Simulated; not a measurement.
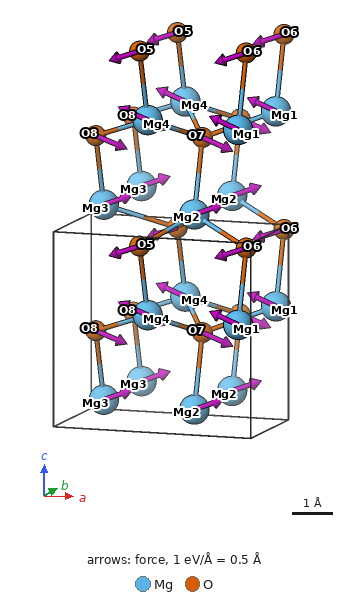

Starting geometry of solid MgO (a generated structure, set up in Pna2_1) (coarse preliminary run) with the computed forces as purple arrows. The picture is a ball-and-stick view of the cell of the calculation, repeated 1 × 2 × 2 with one cell outlined, seen slightly off an axis.

The calculation used an electronic-structure code, DFT PBE, scalar-relativistic, plane waves, PAW. (plane-wave cutoff 420 eV; k-point mesh 4 × 6 × 4; occupations gaussian; smearing width 0.1 eV; no spin polarisation; cell and atoms relaxed; force threshold 0.04 eV/Å; at most 70 steps)

Q: Is this structure relaxed? If not, where do the atoms go?

A: It isn't relaxed: the largest force vector, on O atoms, is 1.82 eV/Å. The final displacements have little in common with the starting forces (cosine between the two patterns 0.23). The largest moves relative to the cell, 0.46 Å, are those of 8 atoms (Mg1, Mg2, Mg3, Mg4 and others). Mg3 goes along [1 −3 −2]. Largest moves by element: Mg 0.46 Å, O 0.46 Å. The volume changes by −0.9 %, with a 5.292 → 6.013 Å (+13.6 %), b 2.923 → 3.008 Å (+2.9 %), c 5.020 → 4.254 Å (−15.3 %). Near-neighbour distances that change, for instance: Mg1–O6 3.203 → 2.127 Å, Mg1–O7 2.750 → 2.126 Å, Mg1–Mg4 2.717 → 3.007 Å, Mg1–O8 1.860 → 2.126 Å. New bonds form: Mg1–O6 (3.20 → 2.13 Å), Mg1–O7 (2.75 → 2.13 Å), Mg2–O6 (2.75 → 2.13 Å), Mg2–O7 (3.20 → 2.13 Å). Bond angles that change, for instance: O7–Mg1–O8 131.6° → 180.0°, Mg2–O6–Mg3 131.6° → 180.0°, Mg1–O6–Mg3 124.7° → 90.0°. The space group (tolerance 0.01 Å) goes from Pna2_1 (No. 33) to Fm-3m (No. 225). After 8 accepted moves (10 points after the start) the energy has fallen by 437 meV per atom. Largest force component: 1.7 eV/Å at the start, 0.0012 eV/Å at the end. Pressure: 27.83 GPa at the start and 0.08 GPa at the end. The SCF was repeated twice at an unchanged geometry on a basis and grid sized afresh for the cell, which shifted the energy by 9.8 meV per atom at most. The run took 94 s on 1 thread of Arm Neoverse V2, on a shared host, peak memory 0.35 GiB.
